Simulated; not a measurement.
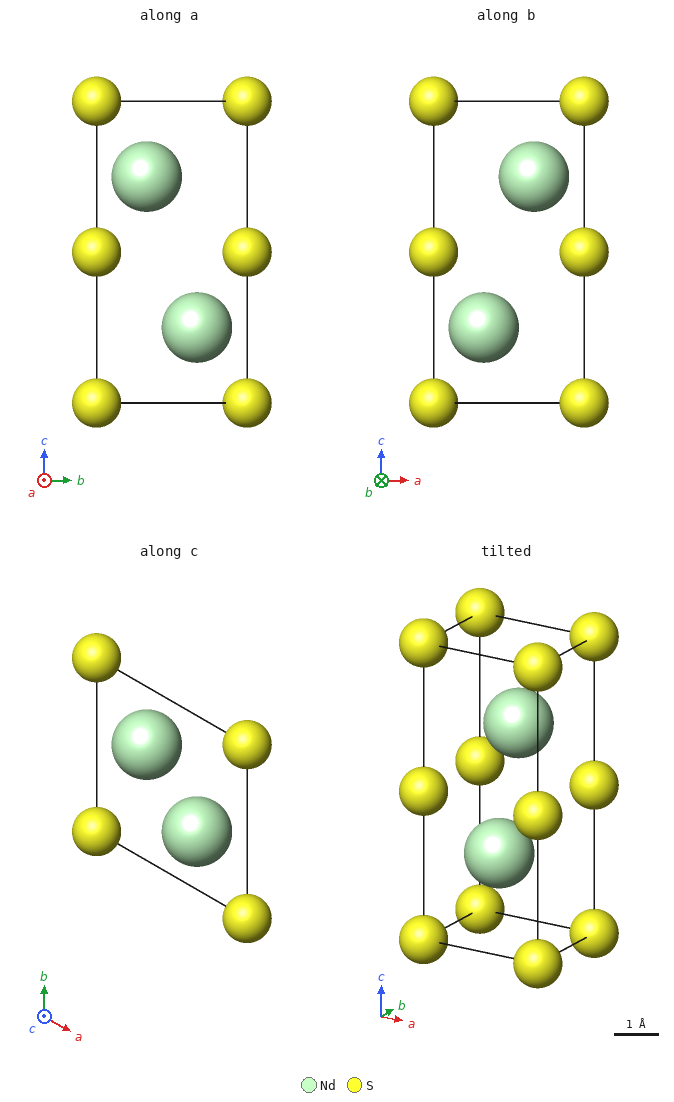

Drawn in the spheres-only manner and seen along the a axis, along the b axis, along the c axis and slightly off an axis. Atoms at the boundary of the unit cell (the box) are drawn once for each face, edge or corner they touch.

Lattice parameters: a = 3.9905 Å, b = 3.9905 Å, c = 6.9285 Å, α = 90.000°, β = 90.000°, γ = 120.000°.

Record the structure as a CIF in P1 with every atom of the cell.

```cif
data_structure
_symmetry_space_group_name_H-M 'P 1'
_symmetry_Int_Tables_number 1
_cell_length_a 3.9905
_cell_length_b 3.9905
_cell_length_c 6.9285
_cell_angle_alpha 90.000
_cell_angle_beta 90.000
_cell_angle_gamma 120.000
_cell_volume 95.55
loop_
_atom_site_label
_atom_site_type_symbol
_atom_site_fract_x
_atom_site_fract_y
_atom_site_fract_z
_atom_site_occupancy
Nd1 Nd 0.3333 0.6667 0.2501 1
Nd2 Nd 0.6667 0.3333 0.7501 1
S1 S 0.0000 0.0000 0.9999 1
S2 S 0.0000 0.0000 0.4999 1
```

The model was built from a structure type filled with these elements by a generator (whether the compound takes this form wasn't checked). The cell was then strained or its atoms displaced on purpose. It was relaxed at fixed volume with DFT PBE+U, scalar-relativistic, plane waves, PAW.

The PBE+U fixed-volume relaxation behind this (4 atoms in its input) took 39 s of wall time on 2 threads of Arm Neoverse V2, with a peak memory of 0.51 GiB. Command: `dft run input.yaml --threads 2 --pin off --max-ram 2662MiB --backend cpu --events-out ev --progress --plain --runs-dir out`. The host was shared, and the program was a development build.
